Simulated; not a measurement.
System: Ta (space group Pm-3m).

Method: plane-wave DFT, scalar-relativistic PAW made under PBE with cores redone for the functional, no dispersion; the given relaxed cell is scaled uniformly, energy at zero smearing counts from the unscaled cell, pressure at the given Fermi-Dirac smearing is positive in compression. All runs: no spin polarisation.

- wave cutoff: 420 eV
- smearing width: 0.1 eV
- k mesh: 13×13×13

V(given) differs: RPBE 21.03 Å³/atom, LDA 19.33 Å³/atom.

What does the calculation give for the pressure against V/V(given), with one curve for each functional? The cases: RPBE; LDA.

The fitted equilibrium volumes, smallest first, are LDA 19.28, RPBE 21.00 Å³/atom. The fitted bulk moduli, smallest first, are RPBE 137, LDA 166 GPa. For RPBE, the pressure falls from 22.31 GPa at V/V(given) 0.88 to −12.31 GPa at 1.12, and changes sign near 1.00. For LDA, the pressure falls from 26.76 GPa at V/V(given) 0.88 to −14.98 GPa at 1.12, and changes sign near 1.00.

RPBE:
| V/V(given) | pressure (GPa) |
| --- | --- |
| 0.88 | 22.31 |
| 0.92 | 13.34 |
| 0.96 | 6.02 |
| 1.00 | 0.01 |
| 1.04 | −4.92 |
| 1.08 | −8.97 |
| 1.12 | −12.31 |

LDA:
| V/V(given) | pressure (GPa) |
| --- | --- |
| 0.88 | 26.76 |
| 0.92 | 15.86 |
| 0.96 | 7.00 |
| 1.00 | −0.23 |
| 1.04 | −6.15 |
| 1.08 | −11.00 |
| 1.12 | −14.98 |

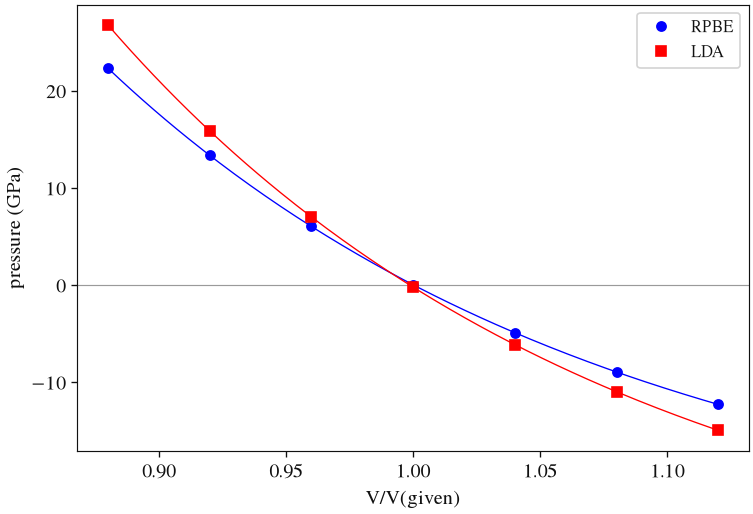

Time and hardware: 14 timed runs behind this took 0.59 to 1.3 s of wall time each (median 0.77 s), on 2 threads of Intel Xeon 6975P-C (Granite Rapids), where recorded. Some hosts were shared, so the times are rough. The program was a development build.
